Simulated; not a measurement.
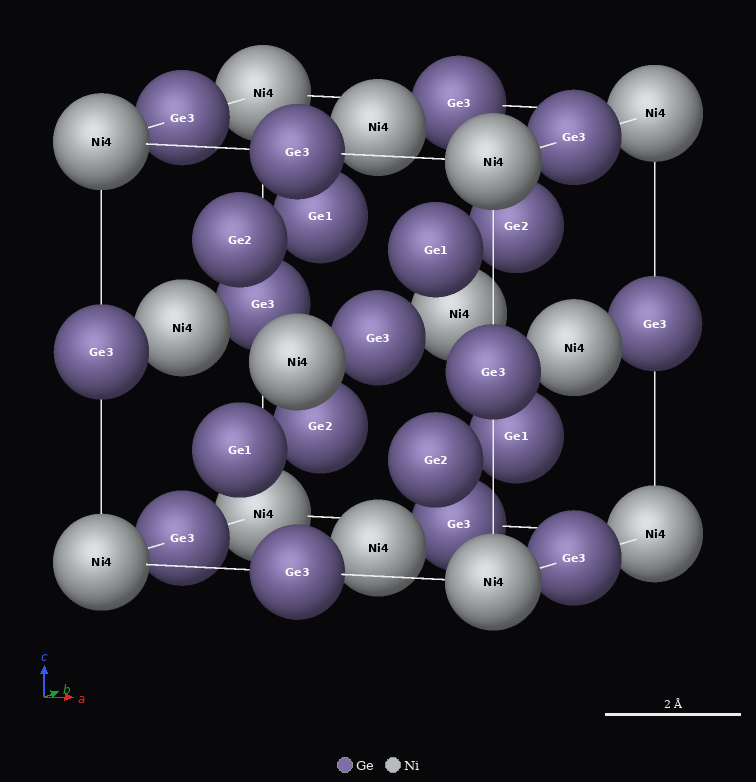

The structure (spheres-only view of the cell 4 times as large as that of the calculation, set on its symmetry axes, seen slightly off an axis; atoms are numbered from 1 in the order of the input). An atom can appear more than once, as a periodic image.

## Two runs on NiGe3

System: NiGe3 (4 atoms in the cell).
Method of the first run: DFT r2SCAN, scalar-relativistic, plane waves, PAW, spin-polarised.

The structure was built on a prototype by a generator; it need not be a known phase. Text and figures count atoms from 1; the logs count them from 0 in places.

**Input file, the first run**
```yaml
crystal:
  lattice:
    - [0.0, 3.1530310228, 3.1530310228]
    - [3.1530310228, 0.0, 3.1530310228]
    - [3.1530310228, 3.1530310228, 0.0]
  atoms:
    - { symbol: Ge, position: [0.25, 0.25, 0.25] }
    - { symbol: Ge, position: [0.75, 0.75, 0.75] }
    - { symbol: Ge, position: [0.5, 0.5, 0.5] }
    - { symbol: Ni, position: [0.0, 0.0, 0.0], spin: 2.5 }
basis:
  ecutwfc: 500
kpoints:
  mp_grid: { grid: [12, 12, 12] }
hamiltonian:
  xc: r2scan
scf:
  occupations: { method: gaussian, width: 0.1 }
  lower_state_search: "off"
output:
  forces: true
  stress: true
  eigenvalues: true
  populations: true
magnetization:
  spin_polarized: true
```

Launched with:
```bash
dft run input.yaml --threads 1 --pin off --max-ram 2560MiB --backend cpu --events-out ev --progress --plain --runs-dir out
```

Hardware: 1 thread of Arm Neoverse V1, 24 GiB of memory available, shared host.

**Output, shortened to warnings, some set-up lines, iterations and results (the first run)**
```
WARN: the starting moments were not kept: the SCF closed with an absolute magnetisation of 5.7e-5 μB, where they sum to 2.5 μB in size (1 site). That is at most 0.1 of that sum. Measured as dr2_m measures the in/out step, that magnetisation stands 5.8e-9 eV from none, at or under the dr2_threshold of 1.0e-7 eV: it is no larger than a step whose dr2_m would equal this threshold. The system may …
Basis set: ecut = 500 eV, 1639 PW (Γ), exchange–correlation on 144×144×144 points (64 copies of the dense FFT grid, shifted against one another)
Symmetry: 48 space group operations
k-points: 72 of 1728
Initial density: superposition of atomic densities (chi_scale 0.1, normalization cell)
[...]
SCF iter   1: F=-18741.168544 eV  HF=-18752.405952 eV  |F-HF|=1.12e1  |Δ(HF+E_count)|=         —  Δρ=1.96e-1 (↑4.01e-2 ↓1.96e-1)  dr2=1.42e1  dr2_τ=8.70e-2  dr2_m=7.75e0  …
SCF iter   2: F=-18750.407400 eV  HF=-18751.803764 eV  |F-HF|=1.40e0  |Δ(HF+E_count)|=   6.02e-1  Δρ=7.34e-2 (↑7.34e-2 ↓2.02e-2)  dr2=1.19e0  dr2_τ=1.62e-2  dr2_m=1.08e0  …
SCF iter   3: F=-18750.440132 eV  HF=-18751.862914 eV  |F-HF|=1.42e0  |Δ(HF+E_count)|=   5.91e-2  Δρ=8.56e-2 (↑3.49e-2 ↓8.56e-2)  dr2=2.13e0  dr2_τ=1.37e-2  dr2_m=2.04e0  …
SCF iter   4: F=-18738.985866 eV  HF=-18752.538815 eV  |F-HF|=1.36e1  |Δ(HF+E_count)|=   6.76e-1  Δρ=9.47e-2 (↑8.21e-2 ↓9.47e-2)  dr2=1.58e1  dr2_τ=2.70e-2  dr2_m=2.62e-2  …
SCF iter   5: F=-18751.742033 eV  HF=-18751.723686 eV  |F-HF|=1.83e-2  |Δ(HF+E_count)|=   8.15e-1  Δρ=4.33e-2 (↑4.33e-2 ↓2.08e-2)  dr2=2.30e-1  dr2_τ=9.89e-3  dr2_m=5.86e-1  …
[... 21 lines ...]
SCF iter  27: F=-18752.000668 eV  HF=-18752.000668 eV  |F-HF|=2.17e-7  |Δ(HF+E_count)|=   3.78e-7  Δρ=1.02e-5 (↑1.02e-5 ↓1.05e-6)  dr2=4.98e-8  dr2_τ=6.52e-11  dr2_m=1.46e-8  …
SCF iter  28: F=-18752.000668 eV  HF=-18752.000668 eV  |F-HF|=1.45e-8  |Δ(HF+E_count)|=   3.43e-7  Δρ=2.13e-6 (↑1.05e-6 ↓2.13e-6)  dr2=2.36e-9  dr2_τ=8.95e-12  dr2_m=1.21e-9  …
SCF iter  29: F=-18752.000668 eV  HF=-18752.000668 eV  |F-HF|=3.83e-8  |Δ(HF+E_count)|=   5.60e-8  Δρ=4.75e-6 (↑1.99e-6 ↓4.75e-6)  dr2=3.82e-9  dr2_τ=2.26e-11  dr2_m=6.49e-9  …
SCF iter  30: F=-18752.000668 eV  HF=-18752.000668 eV  |F-HF|=8.22e-10  |Δ(HF+E_count)|=   7.54e-8  Δρ=9.03e-7 (↑3.88e-7 ↓9.03e-7)  dr2=8.31e-10  dr2_τ=1.47e-12  …
SCF 1 converged in 30 iterations: F = -18752.000668 eV  dr2 = 8.31e-10
this state was not tested for a lower state beside it, because the mixer in use, unlike msr1, does not test its closes by its own steps (another_mixer; see scf.mixing.algorithm and scf.lower_state_search)
SCF converged after 30 iterations
Magnetization: 0.0000 μB (30.0000 up, 30.0000 down)
Absolute magnetization: 0.0001 μB (∫|ρ↑−ρ↓|, with the PAW one-centre terms)
Spin contamination: 0.0000 ħ² per cell (⟨S²⟩ above its minimum at these occupations)
Per-site moments (μB) at R_I (Å): [(-1.3860527555143023e-6, 1.126374547924408), (-1.386052755553342e-6, 1.1263745479244078), (1.846788708444763e-6, 1.1263745479244078), (4.323069549670847e-5, 1.126374547924408)]
Free energy (F): -18752.000668 eV
Harris-Foulkes:  -18752.000668 eV  (|F-HF|=8.22e-10)
Internal energy: -18751.989099 eV  (E = F + TS)
E sigma→0 (E₀):  -18751.994884 eV
Entropy (-TS):   -0.011569 eV (-2.892 meV/atom)
Fermi energy:    13.450573 eV
--- Per-component energies (eV) ---
  E_band       = -657.672568
  E_kinetic    = 617.010752
  E_local      = -10071.712225  (includes V_loc(G=0)·N_el)
  E_nonlocal   = 1901.377907
  E_hartree    = 4365.584846
  E_xc         = -285.831158
  E_vxc        = -321.294231  (∫ρ·V_xc dr)
  E_paw        = -7745.305270  (= ΣΔE_a)
  E_vpaw       = -1534.907934  (= ΣTr[D̂ρ^β])
  E_aug_tail   = 0.000278  (compensation charges beyond the density's cutoff)
  E_vtau       = 20.685365  (kinetic-family band-sum trace: ∫τ·v_τ [+ j·A + Jᵃ·Aᵃ] dr)
  E_ewald      = -7529.556864
  E_core_change = -3.557366  (= ΣΔE_core)
  E_smearing   = -0.011569  (= −TS)
  E_closure    = 0.000000  (closes the sum)
  Σ components = -18752.000668   (vs F -18752.000668, Δ=0.00e0)
--- Forces (eV/Å), atoms counted from 1 ---
  atom   1  Ge     0.00000000    -0.00000000     0.00000000
  atom   2  Ge    -0.00000000    -0.00000000     0.00000000
  atom   3  Ge     0.00000000    -0.00000000    -0.00000000
  atom   4  Ni    -0.00000000     0.00000000    -0.00000000
  max |Σ_I F_I| component: 2.78e-17 eV/Å
--- Stress (GPa, compression-positive) ---
        1.646828       0.000000       0.000000
        0.000000       1.646828       0.000000
        0.000000       0.000000       1.646828
  P = ⅓ Tr σ = 1.6468 GPa (16.468 kbar)
--- Löwdin populations: 4 sites ---
  site symbol       q [e]    m [muB]
     0     Ge     14.1223    -0.0000
     1     Ge     14.1223    -0.0000
     2     Ge     14.0192     0.0000
     3     Ni     17.4709     0.0000
  spilling = 0.004423 (of n_electrons = 60.000000)
```

The input of the second run differs as follows (lines with − go, lines with + come):
```diff
-    - { symbol: Ni, position: [0.0, 0.0, 0.0], spin: 2.5 }
+    - { symbol: Ni, position: [0.0, 0.0, 0.0] }
-  populations: true
-magnetization:
-  spin_polarized: true
```

What does this change do to the results?

The energy is the same within 0.01 meV per atom. The SCF takes 11 iterations against 30. On the same kind of shared host the second run took about 0.18 times as long. The two runs start from different initial densities, which also moves the count.

**Output, shortened to warnings, some set-up lines, iterations and results (the second run)**
```
Basis set: ecut = 500 eV, 1639 PW (Γ), exchange–correlation on 144×144×144 points (64 copies of the dense FFT grid, shifted against one another)
Symmetry: 48 space group operations
k-points: 72 of 1728
Initial density: superposition of atomic densities (neutral atoms: chi_scale 0, normalization atom), corrected by the library's trained network
[...]
SCF iter   1: F=-18751.398532 eV  HF=-18751.970445 eV  |F-HF|=5.72e-1  |Δ(HF+E_count)|=         —  Δρ=3.87e-2  dr2=7.54e-1  dr2_τ=5.10e-2  ethr=1.77e-3  ⟨swp⟩=4.7  Hψ=8843  …
SCF iter   2: F=-18749.565084 eV  HF=-18752.185592 eV  |F-HF|=2.62e0  |Δ(HF+E_count)|=   2.15e-1  Δρ=7.52e-2  dr2=2.59e0  dr2_τ=1.06e-2  ethr=1.26e-3  ⟨swp⟩=2.3  Hψ=4923  …
SCF iter   3: F=-18751.898408 eV  HF=-18752.012308 eV  |F-HF|=1.14e-1  |Δ(HF+E_count)|=   1.73e-1  Δρ=1.65e-2  dr2=1.38e-1  dr2_τ=7.03e-4  ethr=1.26e-3  ⟨swp⟩=2.1  Hψ=3662  …
SCF iter   4: F=-18751.998090 eV  HF=-18752.000736 eV  |F-HF|=2.65e-3  |Δ(HF+E_count)|=   1.16e-2  Δρ=2.98e-3  dr2=2.39e-3  dr2_τ=5.45e-5  ethr=2.29e-4  ⟨swp⟩=2.0  Hψ=3730  …
SCF iter   5: F=-18752.000542 eV  HF=-18752.000477 eV  |F-HF|=6.54e-5  |Δ(HF+E_count)|=   2.60e-4  Δρ=6.19e-4  dr2=1.68e-4  dr2_τ=5.98e-6  ethr=3.99e-6  ⟨swp⟩=2.0  Hψ=5027  …
SCF iter   6: F=-18752.000194 eV  HF=-18752.000649 eV  |F-HF|=4.56e-4  |Δ(HF+E_count)|=   1.73e-4  Δρ=1.22e-3  dr2=6.56e-4  dr2_τ=1.87e-6  ethr=2.81e-7  ⟨swp⟩=2.0  Hψ=4966  …
SCF iter   7: F=-18752.000666 eV  HF=-18752.000667 eV  |F-HF|=8.48e-7  |Δ(HF+E_count)|=   1.77e-5  Δρ=1.61e-4  dr2=1.19e-5  dr2_τ=4.68e-8  ethr=2.81e-7  ⟨swp⟩=2.0  Hψ=3380  …
SCF iter   8: F=-18752.000655 eV  HF=-18752.000669 eV  |F-HF|=1.38e-5  |Δ(HF+E_count)|=   1.53e-6  Δρ=2.30e-4  dr2=2.04e-5  dr2_τ=6.29e-8  ethr=1.99e-8  ⟨swp⟩=2.0  Hψ=3107  …
SCF iter   9: F=-18752.000668 eV  HF=-18752.000669 eV  |F-HF|=6.89e-7  |Δ(HF+E_count)|=   3.38e-8  Δρ=6.00e-5  dr2=1.31e-6  dr2_τ=2.64e-9  ethr=1.99e-8  ⟨swp⟩=2.0  Hψ=2871  …
SCF iter  10: F=-18752.000668 eV  HF=-18752.000669 eV  |F-HF|=1.35e-7  |Δ(HF+E_count)|=   6.98e-9  Δρ=2.50e-5  dr2=2.62e-7  dr2_τ=6.68e-10  ethr=2.18e-9  ⟨swp⟩=2.0  Hψ=4370  …
SCF iter  11: F=-18752.000668 eV  HF=-18752.000668 eV  |F-HF|=5.54e-9  |Δ(HF+E_count)|=   2.57e-8  Δρ=4.25e-6  dr2=1.21e-8  dr2_τ=6.22e-10  ethr=1.67e-10  ⟨swp⟩=7.6  Hψ=11820 …
SCF 1 converged in 11 iterations: F = -18752.000668 eV  dr2 = 1.21e-8
SCF converged after 11 iterations
Free energy (F): -18752.000668 eV
Harris-Foulkes:  -18752.000668 eV  (|F-HF|=5.54e-9)
Internal energy: -18751.989099 eV  (E = F + TS)
E sigma→0 (E₀):  -18751.994884 eV
Entropy (-TS):   -0.011570 eV (-2.892 meV/atom)
Fermi energy:    13.450575 eV
--- Per-component energies (eV) ---
  E_band       = -657.674867
  E_kinetic    = 617.010640
  E_local      = -10071.707611  (includes V_loc(G=0)·N_el)
  E_nonlocal   = 1901.376846
  E_hartree    = 4365.580940
  E_xc         = -285.831295
  E_vxc        = -321.294431  (∫ρ·V_xc dr)
  E_paw        = -7745.304669  (= ΣΔE_a)
  E_vpaw       = -1534.905157  (= ΣTr[D̂ρ^β])
  E_aug_tail   = 0.000278  (compensation charges beyond the density's cutoff)
  E_vtau       = 20.685381  (kinetic-family band-sum trace: ∫τ·v_τ [+ j·A + Jᵃ·Aᵃ] dr)
  E_ewald      = -7529.556864
  E_core_change = -3.557366  (= ΣΔE_core)
  E_smearing   = -0.011570  (= −TS)
  E_closure    = -0.000000  (closes the sum)
  Σ components = -18752.000668   (vs F -18752.000668, Δ=0.00e0)
--- Forces (eV/Å), atoms counted from 1 ---
  atom   1  Ge    -0.00000000     0.00000000    -0.00000000
  atom   2  Ge     0.00000000    -0.00000000     0.00000000
  atom   3  Ge     0.00000000     0.00000000     0.00000000
  atom   4  Ni    -0.00000000     0.00000000     0.00000000
  max |Σ_I F_I| component: 1.85e-17 eV/Å
--- Stress (GPa, compression-positive) ---
        1.646837       0.000000       0.000000
        0.000000       1.646837       0.000000
        0.000000       0.000000       1.646837
  P = ⅓ Tr σ = 1.6468 GPa (16.468 kbar)
```

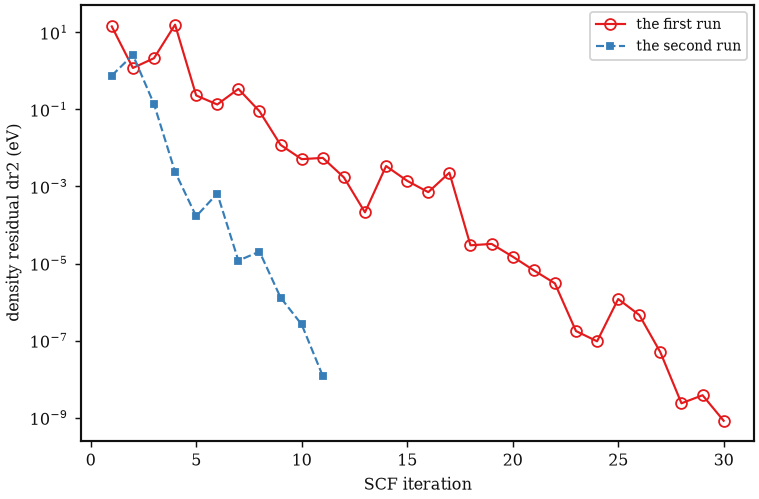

Convergence of the two runs: density residual dr2 against the SCF iteration. The first run takes 30 iterations in all, and the second run takes 11.

**The two runs side by side**

| quantity | the first run | the second run |
| --- | --- | --- |
| outcome | converged | converged |
| free energy per atom (eV) | −4688.0002 | −4688.0002 |
| energy per atom, smearing taken to zero (eV) | −4687.9987 | −4687.9987 |
| gap on the mesh (eV) | 0.00 | 0.00 |
| net moment of the cell (μB) | 0.00 | – |
| absolute moment of the cell (μB) | 0.00 | – |
| pressure (GPa) | 1.65 | 1.65 |
| largest force (eV/Å) | 0.000 | 0.000 |
| SCF iterations | 30 | 11 |
| irreducible k-points | 72 | 72 |
| plane waves at Γ | 1639 | 1639 |
| wall time (shared host) | 2.9 min | 31 s |

For the first run: The electronic state found may not be the lowest one. Warnings: starting moments were lost or changed; no lower state was ruled out. For the second run: The run has no spin polarisation, so a magnetic state may lie lower.
